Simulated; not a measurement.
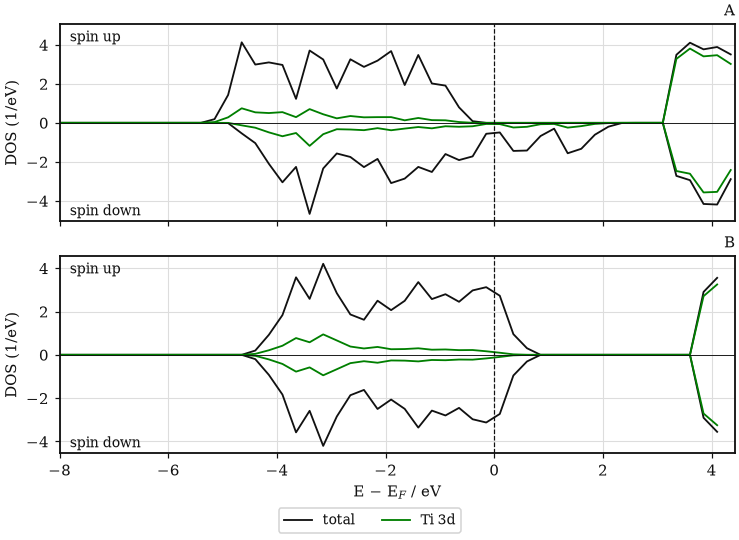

Spin-resolved densities of states of TiO2, space group P1, 6 atoms in the cell, cell charge +2 e, in two magnetic states on the same cell (spin down negative; each from its own Fermi level; a run without spin polarisation is drawn as two equal halves). Computed with an electronic-structure code: DFT with r2SCAN, PAW plane waves, spin-polarised, 4×4×6 k mesh, 500 eV cutoff.

Which panel is which state: ferromagnetic and non-magnetic?

A is ferromagnetic (net moment 2.0 μB, local moments 2.4 μB in all, half-metal); B is non-magnetic (metal). Unequal spin channels mark a net moment; equal ones mean that moments cancel or are absent.

Which of these states is lowest in energy?

The ferromagnetic one; the non-magnetic state lies 155 meV an atom higher. Other orders weren't compared here.

The atoms aren't at rest in this cell (largest force 2.2 eV/Å), so the relaxed material can differ. The cell carries a charge of +2 e on a uniform background.

Timing: of two timed runs behind this (inputs of 6 atoms), the shorter took 94 s of wall time and the longer 2.5 min, on one thread (processor not recorded). The program was a development build.
